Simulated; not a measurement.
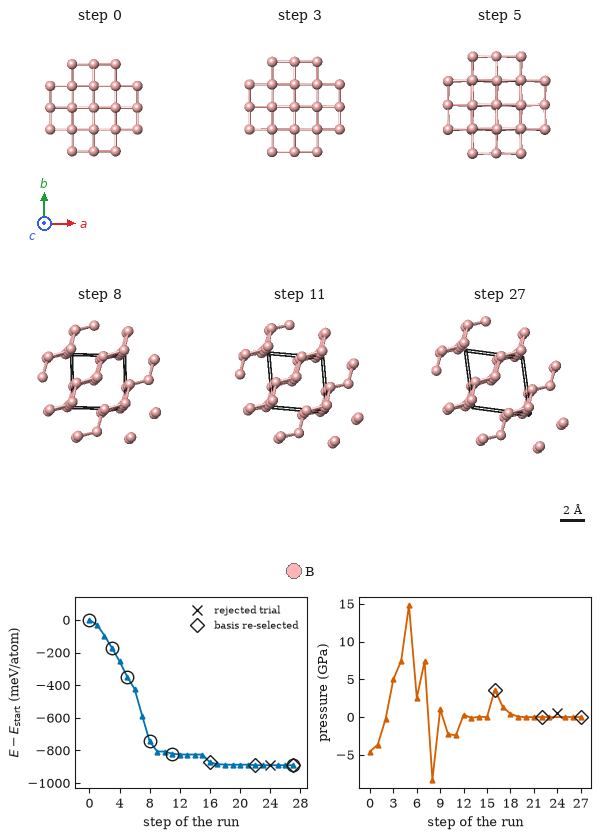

Frames of a relaxation of crystalline B (a generated structure, set up in I4_1/amd), marked on the history of the run. Style: ball-and-stick. Shown: the conventional cell (2 times the calculation's cell), along the c axis. Lengths and directions refer to the drawn axes.

Phase: beta-Sn type.

All numbers below come from DFT, PBE, plane waves (420 eV) with PAW, scalar-relativistic. Set-up: plane-wave cutoff 420 eV; k-point mesh 17 × 17 × 12; occupations fermi dirac; smearing width 0.1 eV; no spin polarisation; cell and atoms relaxed; force threshold 0.01 eV/Å; at most 60 steps.

**What happens along the run?**

The largest moves relative to the cell, 0.54 Å, are those of B atoms. Cell: a = b 3.694 → 4.880 Å (+32.1 %), c 2.017 → 1.625 Å (−19.4 %), α 90.0° → 80.4°, β 90.0° → 80.4°, γ 90.0° → 104.8°. Volume +30.8 %. Among the contacts that change: B–B 1.915 → 3.334 Å, B–B 2.388 → 1.856 Å, B–B 2.017 → 1.625 Å, B–B 1.915 → 1.856 Å. Bond angles that change, for instance: B–B–B 94.0° → 125.1°, B–B–B 74.7° → 64.0°, B–B–B 105.3° → 116.0°. The space group (tolerance 0.01 Å) goes from I4_1/amd (No. 141) to Cmcm (No. 63). After 23 accepted moves (27 points after the start) the energy has fallen by 890 meV per atom. The largest force component goes from 0.0018 to 0.0002 eV/Å. Pressure: −4.56 GPa at the start and 0.00 GPa at the end. The line search rejected the trial step at point 24 of the run, counted from 0. At 3 points the geometry stayed and the basis and grid were re-selected for the new cell (energy shift of 48.2 meV per atom at most each time). Energy changes below include the shifts from bases selected anew. From step 0 to 3: volume −6.2 %, energy −172 meV per atom. From step 3 to 5: B atoms move most (0.02 Å), volume +4.2 %, energy −175 meV per atom. From step 5 to 8: B atoms move most (0.34 Å), volume +20.0 %, energy −397 meV per atom. From step 8 to 11: B atoms move most (0.03 Å), volume +1.3 %, energy −76.1 meV per atom. From step 11 to 27: B atoms move most (0.06 Å), volume +10.0 %, energy −70.3 meV per atom.

Time and hardware: the PBE relaxation behind this (2 atoms in its input) took 6.2 min of wall time on one thread of Intel Xeon Platinum 8259CL (Skylake/Cascade Lake). Command: `dft run input.yaml --threads 1 --pin off --max-ram 3584MiB --backend cpu --events-out ev --progress --plain --runs-dir out`. The host was shared with other jobs. The program was a development build.
